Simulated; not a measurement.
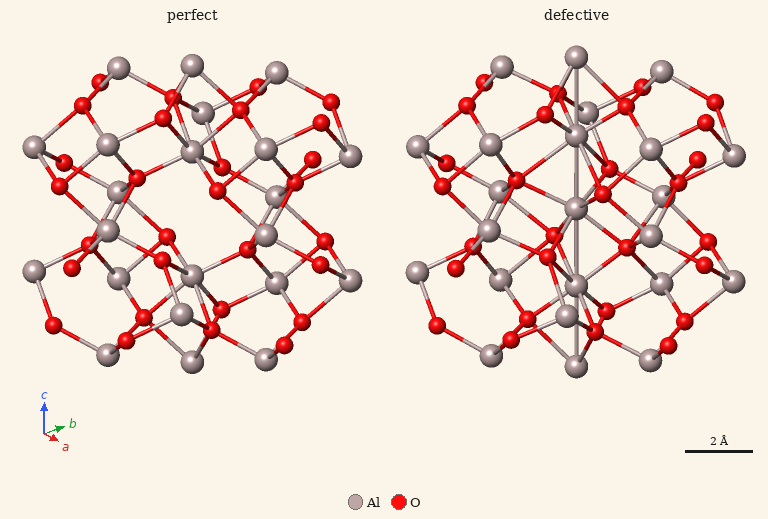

Left: perfect Al$_{2}$O$_{3}$. Right: the same region with one point defect, after relaxing the atoms in a supercell of 120 sites. The picture is a ball-and-stick view of the atoms within 5.4 Å of one point, in a slice 5.0 Å thick across the line of sight, seen slightly off an axis.

Theory: DFT, PBEsol, PAW, plane waves. (plane-wave cutoff 420 eV; k-point mesh 1 × 1 × 1; mesh shifted by (0.25, 0.25, 0.25); collinear spin) Fermi-Dirac smearing of 0.01 eV. A uniform background neutralises the charged cell. The axes drawn are those of the host's conventional cell.

Which defect is it?

Answer. An extra aluminium atom is put between the host's atoms (an interstitial).

The charge state of the cell is +2.

What does the relaxation do around it?

Answer. The Al atom starts at a place that has, in the undisturbed host, about 2 Al at 1.92 Å, 6 O at 1.92 to 2.04 Å around it and ends with 6 O at 1.92 to 1.99 Å, 1 Al at 2.25 Å. Of the host's atoms, an aluminium atom moves furthest from its site, by 0.50 Å. The Al atom itself moves about 0.17 Å from where it was put, the exact value depending on how a shift of the host is counted. The cell's net moment is 1.00 μB.

Limits of the set-up: the cell is charged, on a uniform background, and energies carry no finite-size correction.

Cost: the PBEsol relaxation behind this (121 atoms in its input) took 13 s of wall time on one NVIDIA GB200 GPU, with 8 threads of Arm Neoverse V2. Launch command: `dft run in.yaml --threads 8 --pin off --max-ram 118750MiB --runs-dir r --events-out ev --progress --plain --backend cuda --devices 0, --max-vram 170GiB`. The machine was shared, and the program was a development build.
